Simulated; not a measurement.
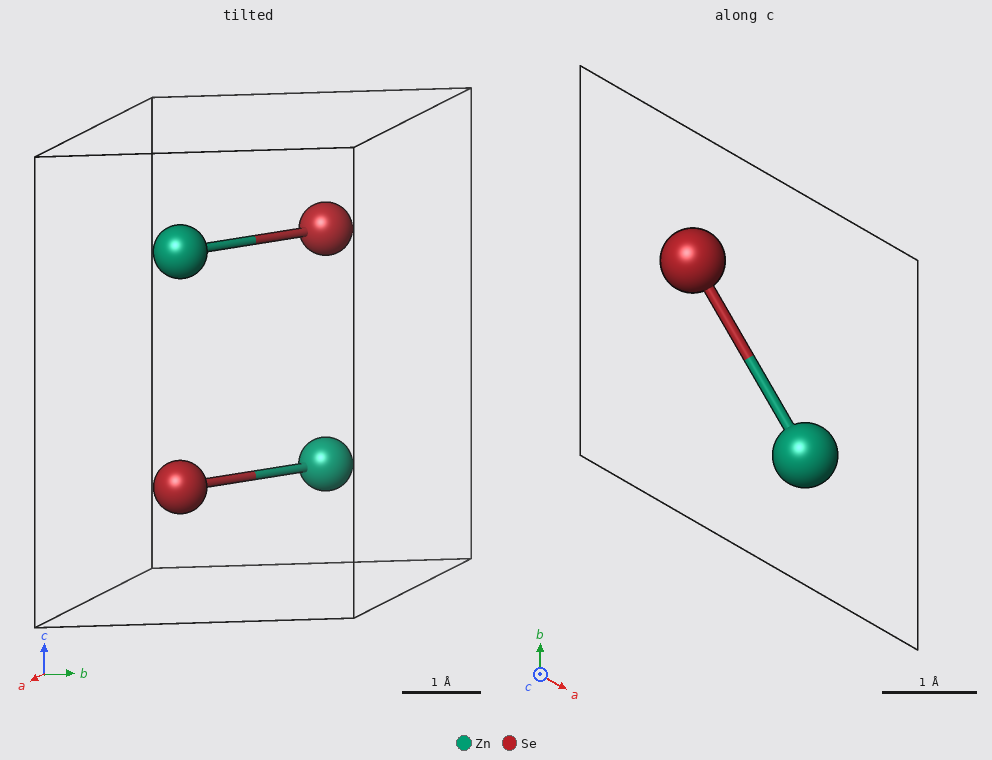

Drawn in the ball-and-stick manner and seen slightly off an axis and along the c axis. The conventional unit cell is outlined; an atom on or near a face, edge or corner is repeated at each equivalent position.

ZnSe, space group P6_3/mmc (No. 194), a = 4.15 Å, b = 4.15 Å, c = 6.17 Å, α = 90.00°, β = 90.00°, γ = 120.00°.

Theory: G0W0 on r2SCAN, plane waves, PAW. Numerical settings: a kinetic-energy cutoff of 500 eV, k-point mesh 6×6×2, no spin polarisation.

Question: Predict the gap.

Answer: A semiconductor with a GW gap of 1.59 eV on the k-mesh; by the Kohn–Sham levels that the GW step starts from, with a gap of 0.84 eV, direct.

The cell started as a structure type filled with these elements by a generator (whether the compound takes this form wasn't checked). Earlier steps of the study may have refined or changed the cell and positions. It went into a calculation with the program.

Run time: the run behind this (4 atoms in its input) needed 6.7 min of wall time on 2 threads of Arm Neoverse V1, with a peak memory of 1 GiB. The host was shared with other jobs. The program was a development build.
